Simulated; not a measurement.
Input

```
crystal:
  lattice:
    - [0.0, 2.6427723442, 2.6427723442]
    - [2.6427723442, 0.0, 2.6427723442]
    - [2.6427723442, 2.6427723442, 0.0]
  atoms:
    - { symbol: Li, position: [0.75, 0.75, 0.75] }
    - { symbol: Cl, position: [0.5, 0.5, 0.5] }
basis:
  ecutwfc: 420
kpoints:
  mp_grid: { grid: [8, 8, 8] }
hamiltonian:
  xc: pbe
scf:
  occupations: { method: gaussian, width: 0.02 }
output:
  forces: true
  stress: true
  eigenvalues: true
  write_density: true
  write_potential: true
  elf: true
  volumetric_format: npy
```

Command:

```sh
dft run input.yaml --threads 1 --pin off --max-ram 2048MiB --backend cpu --events-out ev --progress --plain --runs-dir out
```

Below, planes, directions and counts refer to the conventional cell (a = 5.29 Å, b = 5.29 Å, c = 5.29 Å, α = 90.00°, β = 90.00°, γ = 90.00°).

Space group F-43m; a structure generated by program, which may or may not match a known phase; changed on purpose from its base cell (volume × 0.88); computed pressure about 4 GPa in this cell.

All numbers below come from DFT PBE, scalar-relativistic, plane waves, PAW.

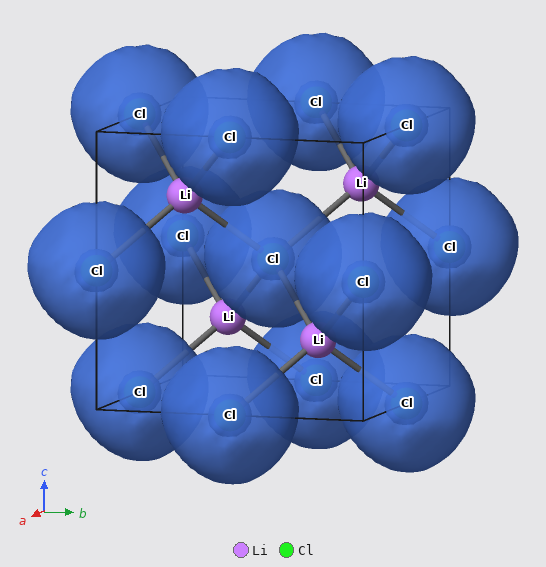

LiCl. Isosurface of the ELF at 0.7 (blue), seen slightly off an axis. Only the valence region is drawn (cores and ρ < 0.01 e/Å³ removed). Sticks mark near contacts.

Where are the electrons localised?

Answer. The ELF exceeds this value in four regions wrapped around Cl (the valence shell of each), counted in one cell of 8 atoms. Any copies at cell faces, edges or corners count once.

Values along some short contacts:
Li–Cl (2.29 Å): the ELF peaks at about 0.90 in the valence shell of Cl, 0.8 Å from its nucleus, and falls to about 0 next to Li; a closed-shell, largely ionic contact.

Timing: the PBE single point behind this (2 atoms in its input) took 1.7 s of wall time on one thread of Arm Neoverse V1, with a peak memory of 0.27 GiB. The host was shared, and the program was a development build.
